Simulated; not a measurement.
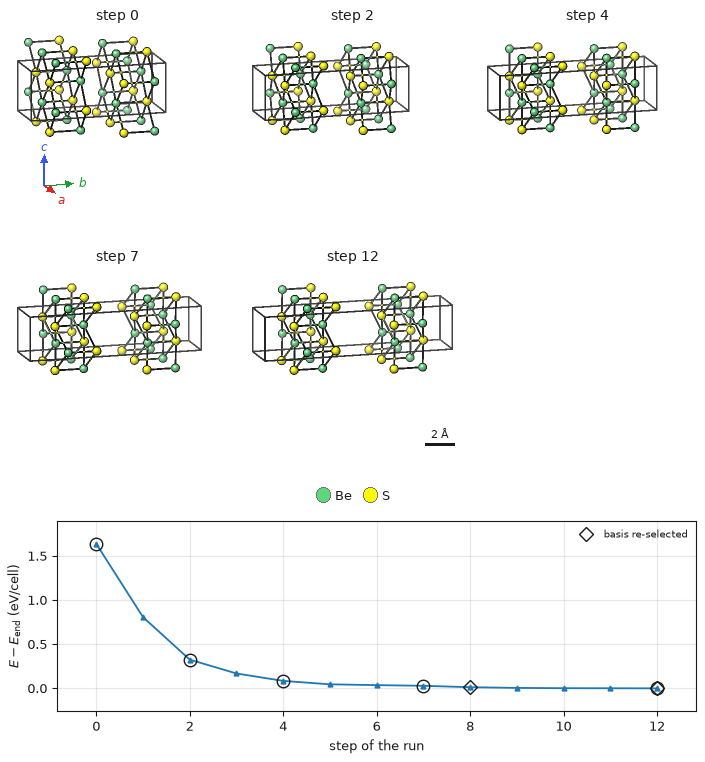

Frames of a relaxation of crystalline BeS (a generated structure, set up in Cmcm) (coarse preliminary run), marked on the history of the run. A ball-and-stick model of the conventional cell (2 times the calculation's cell), seen slightly off an axis. Lengths and directions refer to the drawn axes.

Computed with DFT PBE, scalar-relativistic, plane waves, PAW. (plane-wave cutoff 420 eV; k-point mesh 6 × 6 × 6; occupations gaussian; smearing width 0.1 eV; no spin polarisation; cell and atoms relaxed; force threshold 0.04 eV/Å; at most 70 steps)

**Describe the path.**

The energy falls by 1.637 eV per cell of the calculation in 10 accepted moves (12 points after the start). The largest force component goes from 1.4 to 0.029 eV/Å. Pressure: −11.91 GPa at the start and 0.26 GPa at the end. The SCF was repeated twice at an unchanged geometry on a basis and grid sized afresh for the cell, which shifted the energy by 16.0 meV per cell of the calculation at most. The largest moves relative to the cell, 0.83 Å, are those of Be atoms. Largest moves by element: Be 0.83 Å, S 0.23 Å. Cell: a 3.467 → 3.172 Å (−8.5 %), b 9.870 → 13.759 Å (+39.4 %), c 3.581 → 3.172 Å (−11.4 %). Volume +13.0 %. Some distances before and after: Be–S 2.493 → 2.300 Å, Be–S 2.265 → 2.094 Å. Bond angles that change, for instance: Be–S–Be 176.8° → 154.4°, S–Be–S 176.8° → 154.4°, S–Be–S 88.4° → 102.8°. The space group stays Cmcm (No. 63). Energy changes below include the shifts from bases selected anew. From step 0 to 2: Be atoms move most (0.36 Å), volume −10.0 %, energy −1.312 eV per cell of the calculation. From step 2 to 4: Be atoms move most (0.15 Å), volume +5.2 %, energy −0.241 eV per cell of the calculation. From step 4 to 7: Be atoms move most (0.09 Å), volume +9.2 %, energy −55.6 meV per cell of the calculation. From step 7 to 12: S atoms move most (0.12 Å), volume +9.3 %, energy −29.0 meV per cell of the calculation.

```csv
step,"E − E(0), meV/atom","largest force component, eV/Å","pressure, GPa","volume, Å³/atom",note
0,0.00,1.4003,-11.91,15.317,
1,-207.45,0.9405,-4.45,14.169,
2,-327.95,0.3293,2.33,13.781,
3,-367.16,0.2270,3.24,13.814,
4,-388.18,0.1722,2.21,14.500,
5,-397.92,0.1654,1.20,15.134,
6,-400.21,0.1758,-0.21,15.640,
7,-402.07,0.0127,0.01,15.839,
8,-406.07,0.0190,0.24,15.839,"same geometry, new basis"
9,-408.08,0.0155,0.29,16.381,
10,-408.89,0.0028,-0.06,16.944,
11,-409.09,0.0294,0.26,17.306,
12,-409.32,0.0288,0.26,17.306,"same geometry, new basis"
```

The PBE cell relaxation behind this (4 atoms in its input) took 29 s (wall time) on one thread of Intel Xeon Platinum 8488C (Sapphire Rapids), with a peak memory of 0.44 GiB. The command was `dft run input.yaml --threads 1 --pin off --max-ram 2560MiB --backend cpu --events-out ev --progress --plain --runs-dir out`. The host was shared, and the program was a development build.
